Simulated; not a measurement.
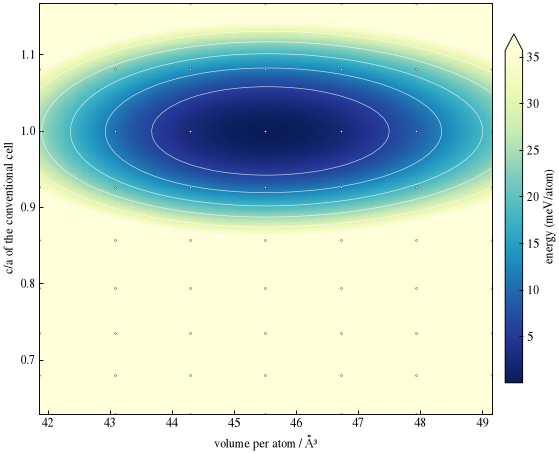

Ac (Fm-3m, No. 225; 1 atom in the cell). The energy is mapped over volume and the cell's shape. The first coordinate is: volume per atom; the second: c/a of the conventional cell. Nothing is relaxed (symmetry fixes all fractional coordinates). The scan uses a 7 × 9 grid. Points are written as (first, second). Energies: meV/atom, counted from the lowest grid point. The calculation used DFT PBE, scalar-relativistic, plane waves, PAW. Settings: cutoff 600 eV, k-mesh 16×16×16, gaussian smearing 0.15 eV, no spin polarisation.

In the figure: a smooth colour map with a few white contour lines, dots at the grid points, one colour for all values above the top of the scale. Between grid points the surface is interpolated.

Where is the minimum, and how stiff is the well along each coordinate?

Answer. The interpolated minimum is at volume per atom ≈ 45.51 Å³, c/a of the conventional cell ≈ 1.000. The curvatures there are about 0.0033 eV/(Å³)² and 3.5 eV, with a cross term of about 0 eV/Å³ (per cell of 1 atoms). Round the minimum the two coordinates are nearly uncoupled.

The run behind this needed 9.5 min on 2 threads of Arm Neoverse V2. The command was `dft run input.yaml --threads 2 --pin off --max-ram 5120MiB --backend cpu --events-out ev --progress --plain --runs-dir out`. The host was shared, so the time is rough. The program was a development build.
